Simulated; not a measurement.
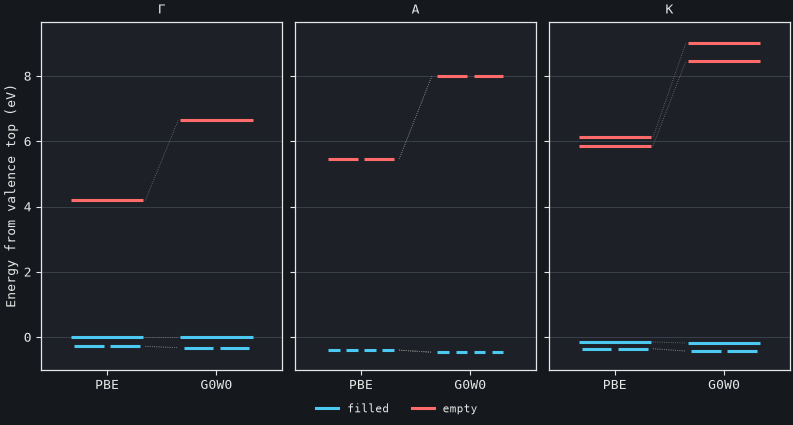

Levels at Γ, A and K in PBE and in G0W0, each set counted from its own valence top. Degenerate partners of corrected states are drawn at the same energy.

System: KBr (wurtzite type before relaxing), space group P6_3/mmc (No. 194), 4 atoms in the cell, relaxed with r2SCAN; a = 5.619 Å, c = 6.554 Å (hexagonal axes). Starting point: PBE, built-in PAW set, no spin polarisation, no spin-orbit coupling, 6×6×2 k mesh, 420 eV cutoff, fixed occupations. Many-body step: G0W0 with empty bands 291, screening cutoff 80 eV and frequency treatment contour deformation.

> By how much does the gap open?

Over the k points that were corrected, the smallest gap goes from 4.19 eV in PBE (direct at Γ) to 6.64 eV in G0W0 (direct at Γ), a change of +2.45 eV (+59 %).

> Is the correction a rigid shift of the empty levels?

Counted from the valence top, the lowest empty level moves by +2.45 eV at Γ, +2.55 eV at A and +2.59 eV at K; over the 14 points that were corrected the shifts run from +2.45 to +2.64 eV: a spread of 0.19 eV on a mean of 2.54 eV, so one scissor shift describes this level well. Only two empty levels a point were corrected, so a higher one could drop under them.

> What are the quasiparticle weights at the band edges?

The quasiparticle weight (renormalisation factor) lies between 0.81 and 0.87 for the top filled and first empty levels.

```
k point  PBE direct gap (eV)  G0W0 direct gap (eV)
      Γ                 4.19                  6.64
      A                 5.86                  8.47
      K                 6.02                  8.64
```

The k mesh is coarse (spacing up to 0.48 Å⁻¹), so the values aren't converged. Spin-orbit coupling is left out, which matters for Br. The usual form of KBr is rocksalt. Bands, cutoffs and mesh are finite, so these values aren't at the basis limit.

The run behind this (4 atoms in its input) needed 3 min of wall time on 2 threads of Intel Xeon Platinum 8259CL (Skylake/Cascade Lake), with a peak memory of 0.89 GiB. Command: `dft run input.yaml --threads 2 --pin off --max-ram 3686MiB --backend cpu --events-out ev --progress --plain --runs-dir out`. The host was shared, so the time is rough. The program was a development build.
